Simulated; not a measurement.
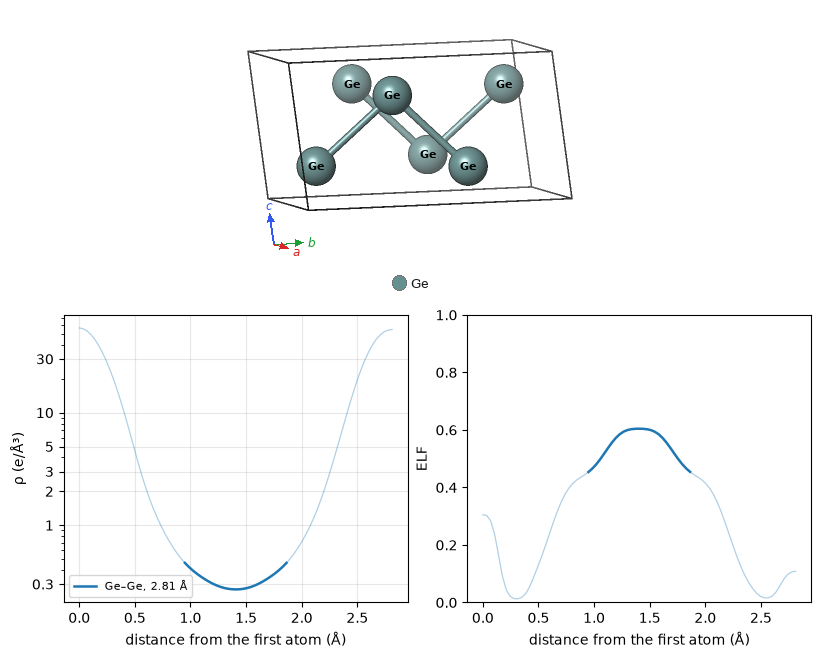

Ge. Valence charge density (pseudo) and electron localisation function along straight lines between neighbouring atoms. Thin, pale parts lie inside the atomic spheres. The structure is drawn too.

Space group C2/c; set up as Ge, beta-Sn type; a generated structure, not necessarily the stable one; changed on purpose from its base cell (volume × 1.12); computed pressure about −6 GPa in this cell.

The calculation used DFT, revPBE, plane waves (420 eV) with PAW, scalar-relativistic.

Core electrons are frozen (PAW), and the valence fields are smoothed inside the atomic spheres.

```
Ge
1.0
    -0.00293   -0.00293   -2.99062
     5.41192   -5.41192    0.00000
    -2.71993   -2.71993    1.48994
Ge
4
Direct
  0.50000 0.87509 0.75000
  0.00000 0.37509 0.75000
  0.50000 0.12491 0.25000
  0.00000 0.62491 0.25000
```

**What can be read from the curves?**

Ge–Ge (2.81 Å): ρ at the midpoint is about 0.27 e/Å³; the ELF peaks at about 0.60 between the atoms.

Run time: the revPBE equation of state behind this (2 atoms in its input) took 12 s of wall time on 2 threads of Arm Neoverse V2. The host was shared, so the time is rough. The program was a development build.
